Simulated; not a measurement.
# CuO: a changed input and its effect

System: CuO (P4/nmm, 4 atoms in the cell).
Method of run 1: Kohn-Sham DFT of a periodic cell, PBE, built-in PAW, no spin polarisation.

The structure was built on a prototype by a generator; it need not be a known phase. Text and figures count atoms from 1; the logs count them from 0 in places.

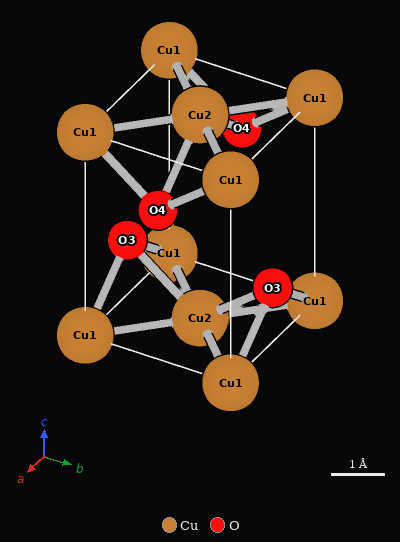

Fig. 1: The structure (ball-and-stick view of the cell of the calculation, seen at an oblique angle; atoms are numbered from 1 in the order of the input).

## Input, run 1
```yaml
crystal:
  lattice:
    - [3.1754955, 0.0, 0.0]
    - [0.0, 3.1754955, 0.0]
    - [0.0, 0.0, 4.64953187]
  atoms:
    - { symbol: Cu, position: [0.0, 0.0, 0.0] }
    - { symbol: Cu, position: [0.5, 0.5, 0.0] }
    - { symbol: O, position: [0.5, 0.0, 0.267] }
    - { symbol: O, position: [0.0, 0.5, 0.733] }
hamiltonian:
  xc: pbe
  pseudopotentials: { kind: paw }
kpoints:
  mp_grid: { grid: [3, 3, 2] }
scf:
  occupations: { method: fermi_dirac, width: 0.05 }
output:
  forces: true
  stress: true
  eigenvalues: true
```

Command:
```bash
dft run input.yaml --threads 2 --pin off --max-ram 5632MiB --backend cpu --events-out ev --progress --plain --runs-dir out
```

Hardware: 2 threads of Arm Neoverse V1, 24 GiB of memory available, shared host.

## Output, shortened to warnings, some set-up lines, iterations and results (run 1)
```
Basis set: ecut = 420 eV, 935 PW (Γ), exchange–correlation on 48×48×64 points (8 copies of the dense FFT grid, shifted against one another)
Symmetry: 16 space group operations
k-points: 6 of 18
Initial density: superposition of atomic densities (neutral atoms: chi_scale 0, normalization atom), corrected by the library's trained network
[...]
SCF iter   1: F=—  HF=-14379.008432 eV  |F-HF|=—  |Δ(HF+E_count)|=         —  Δρ=2.20e-2  dr2=1.47e-1  ethr=1.77e-3  ⟨swp⟩=5.8  Hψ=700  notcnv=0
SCF iter   2: F=—  HF=-14378.990020 eV  |F-HF|=—  |Δ(HF+E_count)|=   1.84e-2  Δρ=8.81e-3  dr2=4.05e-2  ethr=2.94e-4  ⟨swp⟩=2.3  Hψ=340  notcnv=0
SCF iter   3: F=—  HF=-14379.002586 eV  |F-HF|=—  |Δ(HF+E_count)|=   1.26e-2  Δρ=1.76e-2  dr2=8.90e-2  ethr=8.11e-5  ⟨swp⟩=2.0  Hψ=355  notcnv=0  recentre
SCF iter   4: F=—  HF=-14378.985236 eV  |F-HF|=—  |Δ(HF+E_count)|=   1.73e-2  Δρ=7.72e-3  dr2=2.44e-2  ethr=8.11e-5  ⟨swp⟩=2.0  Hψ=297  notcnv=0
SCF iter   5: F=—  HF=-14378.982643 eV  |F-HF|=—  |Δ(HF+E_count)|=   2.59e-3  Δρ=1.95e-3  dr2=1.38e-3  ethr=4.88e-5  ⟨swp⟩=2.0  Hψ=223  notcnv=0
SCF iter   6: F=—  HF=-14378.982481 eV  |F-HF|=—  |Δ(HF+E_count)|=   1.61e-4  Δρ=1.09e-4  dr2=2.51e-6  ethr=2.76e-6  ⟨swp⟩=2.2  Hψ=246  notcnv=0
SCF iter   7: F=—  HF=-14378.982519 eV  |F-HF|=—  |Δ(HF+E_count)|=   3.72e-5  Δρ=4.21e-5  dr2=6.27e-7  ethr=5.02e-9  ⟨swp⟩=2.2  Hψ=295  notcnv=0
SCF iter   8: F=-14378.982519 eV  HF=-14378.982519 eV  |F-HF|=8.06e-10  |Δ(HF+E_count)|=   1.42e-7  Δρ=2.38e-6  dr2=1.50e-9  ethr=2.00e-10  ⟨swp⟩=3.2  Hψ=781  notcnv=0
SCF 1 converged in 8 iterations: F = -14378.982519 eV  dr2 = 1.50e-9
SCF converged after 8 iterations
Free energy (F): -14378.982519 eV
Harris-Foulkes:  -14378.982519 eV  (|F-HF|=8.06e-10)
Internal energy: -14378.939353 eV  (E = F + TS)
E sigma→0 (E₀):  -14378.960936 eV
Entropy (-TS):   -0.043166 eV (-10.792 meV/atom)
Fermi energy:    8.749894 eV
--- Per-component energies (eV) ---
  E_band       = -1010.132409
  E_kinetic    = 942.112269
  E_local      = -12563.051398  (includes V_loc(G=0)·N_el)
  E_nonlocal   = 882.454070
  E_hartree    = 5558.204203
  E_xc         = -324.311574
  E_vxc        = -416.301008  (∫ρ·V_xc dr)
  E_paw        = -3640.009961  (= ΣΔE_a)
  E_vpaw       = -971.760941  (= ΣTr[D̂ρ^β])
  E_aug_tail   = 0.005554  (compensation charges beyond the density's cutoff)
  E_ewald      = -5234.342517
  E_smearing   = -0.043166  (= −TS)
  E_closure    = 0.000000  (closes the sum)
  Σ components = -14378.982519   (vs F -14378.982519, Δ=0.00e0)
--- Forces (eV/Å), atoms counted from 1 ---
  atom   1  Cu     0.00000000     0.00000000    -0.00000000
  atom   2  Cu    -0.00000000     0.00000000     0.00000000
  atom   3  O     -0.00000000     0.00000000    -1.01320069
  atom   4  O      0.00000000     0.00000000     1.01320069
  max |Σ_I F_I| component: 0.00e0 eV/Å
--- Stress (GPa, compression-positive) ---
       29.251553       0.000000      -0.000000
        0.000000      29.251553       0.000000
       -0.000000       0.000000      -8.435585
  P = ⅓ Tr σ = 16.6892 GPa (166.892 kbar)
```

The input of run 2 differs as follows (lines with − go, lines with + come):
```diff
-  pseudopotentials: { kind: paw }
+  pseudopotentials: { kind: nc }
-  mp_grid: { grid: [3, 3, 2] }
+  mp_grid: { grid: [8, 8, 6] }
```

What does this change do to the results?

The total energies belong to different models, so their difference says nothing on which is more stable or more accurate. The pressure goes from 16.69 to 16.91 GPa. The largest force goes from 1.013 to 0.897 eV/Å. The number of SCF iterations is the same. The default cutoff goes from 420 to 1251.7 eV with the change. The irreducible k-points go from 6 to 60. The plane waves at Γ go from 935 to 4735.

## Output, shortened to warnings, some set-up lines, iterations and results (run 2)
```
Basis set: ecut = 1251.723767 eV, 4735 PW (Γ), exchange–correlation on 80×80×108 points (8 copies of the dense FFT grid, shifted against one another)
Symmetry: 16 space group operations
k-points: 60 of 384
Initial density: superposition of atomic densities (chi_scale 0.1, normalization cell, long waves kept (reshape's long-wave potential 0.25 eV rms))
[...]
SCF iter   1: F=—  HF=-11250.839699 eV  |F-HF|=—  |Δ(HF+E_count)|=         —  Δρ=1.32e-1  dr2=7.66e0  ethr=3.10e-3  ⟨swp⟩=6.2  Hψ=7503  notcnv=0
SCF iter   2: F=—  HF=-11249.858428 eV  |F-HF|=—  |Δ(HF+E_count)|=   9.81e-1  Δρ=7.21e-2  dr2=2.50e0  ethr=3.10e-3  ⟨swp⟩=2.0  Hψ=2569  notcnv=0
SCF iter   3: F=—  HF=-11249.546844 eV  |F-HF|=—  |Δ(HF+E_count)|=   3.12e-1  Δρ=2.80e-2  dr2=3.64e-1  ethr=3.10e-3  ⟨swp⟩=2.0  Hψ=2152  notcnv=0
SCF iter   4: F=—  HF=-11249.507766 eV  |F-HF|=—  |Δ(HF+E_count)|=   3.91e-2  Δρ=4.18e-3  dr2=5.82e-3  ethr=7.29e-4  ⟨swp⟩=2.0  Hψ=2533  notcnv=0
SCF iter   5: F=—  HF=-11249.507933 eV  |F-HF|=—  |Δ(HF+E_count)|=   1.67e-4  Δρ=8.52e-4  dr2=1.59e-4  ethr=1.16e-5  ⟨swp⟩=2.1  Hψ=2793  notcnv=0
SCF iter   6: F=—  HF=-11249.507914 eV  |F-HF|=—  |Δ(HF+E_count)|=   1.93e-5  Δρ=1.42e-4  dr2=5.04e-6  ethr=3.18e-7  ⟨swp⟩=2.1  Hψ=2835  notcnv=0
SCF iter   7: F=—  HF=-11249.507834 eV  |F-HF|=—  |Δ(HF+E_count)|=   7.95e-5  Δρ=2.62e-5  dr2=2.84e-7  ethr=1.01e-8  ⟨swp⟩=2.0  Hψ=2737  notcnv=0
SCF iter   8: F=-11249.507834 eV  HF=-11249.507834 eV  |F-HF|=3.09e-9  |Δ(HF+E_count)|=   6.17e-8  Δρ=4.17e-6  dr2=6.63e-9  ethr=2.00e-10  ⟨swp⟩=6.0  Hψ=7947  notcnv=0
SCF 1 converged in 8 iterations: F = -11249.507834 eV  dr2 = 6.63e-9
SCF converged after 8 iterations
Free energy (F): -11249.507834 eV
Harris-Foulkes:  -11249.507834 eV  (|F-HF|=3.09e-9)
Internal energy: -11249.450120 eV  (E = F + TS)
E sigma→0 (E₀):  -11249.478977 eV
Entropy (-TS):   -0.057715 eV (-14.429 meV/atom)
Fermi energy:    9.006861 eV
--- Per-component energies (eV) ---
  E_band       = -997.256100
  E_kinetic    = 5377.165174
  E_local      = -12947.609447  (includes V_loc(G=0)·N_el)
  E_nonlocal   = -1986.220207
  E_hartree    = 5064.748198
  E_xc         = -1523.191320
  E_vxc        = -1570.090271  (∫ρ·V_xc dr)
  E_ewald      = -5234.342517
  E_smearing   = -0.057715  (= −TS)
  E_closure    = 0.000000  (closes the sum)
  Σ components = -11249.507834   (vs F -11249.507834, Δ=0.00e0)
--- Forces (eV/Å), atoms counted from 1 ---
  atom   1  Cu     0.00000000     0.00000000    -0.00000000
  atom   2  Cu     0.00000000     0.00000000     0.00000000
  atom   3  O      0.00000000     0.00000000    -0.89662033
  atom   4  O     -0.00000000     0.00000000     0.89662033
  max |Σ_I F_I| component: 5.20e-18 eV/Å
--- Stress (GPa, compression-positive) ---
       29.523543       0.000000      -0.000000
        0.000000      29.523543      -0.000000
       -0.000000      -0.000000      -8.324034
  P = ⅓ Tr σ = 16.9077 GPa (169.077 kbar)
```

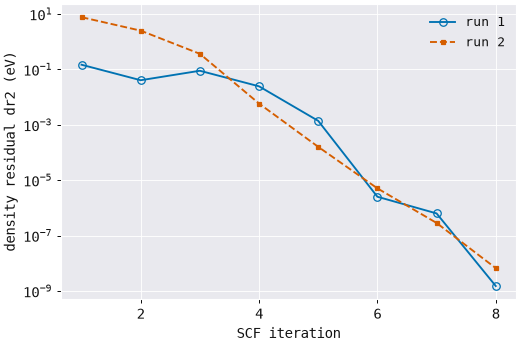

Fig. 2: Convergence of the two runs: density residual dr2 against the SCF iteration. Run 1 takes 8 iterations in all, and run 2 takes 8.

## The two runs side by side

| quantity | run 1 | run 2 |
| --- | --- | --- |
| outcome | converged | converged |
| free energy per atom (eV) | −3594.7456 | −2812.3770 |
| energy per atom, smearing taken to zero (eV) | −3594.7402 | −2812.3697 |
| gap on the mesh (eV) | 0.00 | 0.00 |
| pressure (GPa) | 16.69 | 16.91 |
| largest force (eV/Å) | 1.013 | 0.897 |
| SCF iterations | 8 | 8 |
| irreducible k-points | 6 | 60 |
| plane waves at Γ | 935 | 4735 |
| wall time (shared host) | 0.59 s | 8.5 s |

For both runs: The run has no spin polarisation, so a magnetic state may lie lower. For run 1: The k-point mesh may be coarse for a cell of this size, so the results may not be converged.
